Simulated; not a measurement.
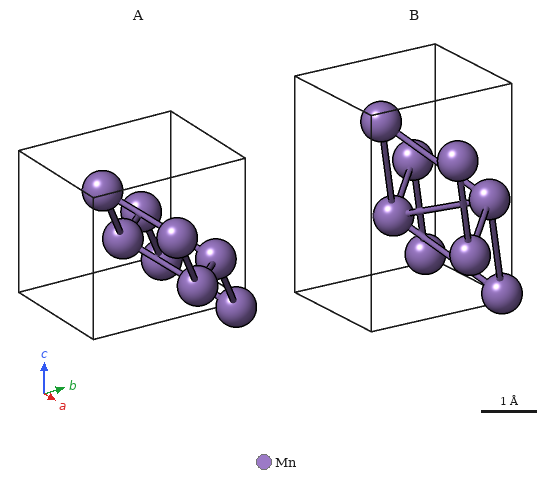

Two geometries of solid Mn (built on the alpha-gallium_64 type) (coarse preliminary run), drawn at one scale. One is the start of a relaxation, the other its converged end. The picture is a ball-and-stick view of the cell of the calculation, repeated 2 × 1 × 1 with one cell outlined, seen slightly off an axis.

Computed with DFT PBE, scalar-relativistic, plane waves, PAW. Settings: plane-wave cutoff 420 eV; k-point mesh 6 × 6 × 4; occupations gaussian; smearing width 0.1 eV; collinear spin; cell and atoms relaxed; force threshold 0.04 eV/Å; at most 70 steps.

Q: Which of the two is the end point?

A: Structure A is the relaxed one. Case: alpha-gallium type (Cmce, No. 64). Over 16 accepted moves (21 points after the start) the energy falls by 399 meV per atom. Largest force component: 0.35 eV/Å at the start, 0.0026 eV/Å at the end. Pressure: −15.66 GPa at the start and −0.10 GPa at the end. The line search rejected the trial steps at points 11, 12, 14 of the run, counted from 0. The SCF was repeated twice at an unchanged geometry on a basis and grid sized afresh for the cell, which shifted the energy by 13.5 meV per atom at most. The largest moves relative to the cell, 0.32 Å, are those of Mn atoms. The drawn cell changes as follows: a = b 3.950 → 4.626 Å (+17.1 %), c 4.019 → 2.635 Å (−34.5 %), γ 118.9° → 126.1°; the volume changes by −17.0 %. Near-neighbour distances that change, for instance: Mn–Mn 4.019 → 2.635 Å, Mn–Mn 3.317 → 2.541 Å, Mn–Mn 2.487 → 3.026 Å, Mn–Mn 2.169 → 1.949 Å. Among the angles between lasting bonds that change: Mn–Mn–Mn 113.1° → 62.3°, Mn–Mn–Mn 106.5° → 145.4°, Mn–Mn–Mn 61.8° → 75.1°. The space group stays Cmce (No. 64). The program noted that the starting moments weren't kept. The run took roughly 5 core-minutes on a shared host.

Limits of the set-up: the k-point mesh may be coarse for a cell with partly filled bands.
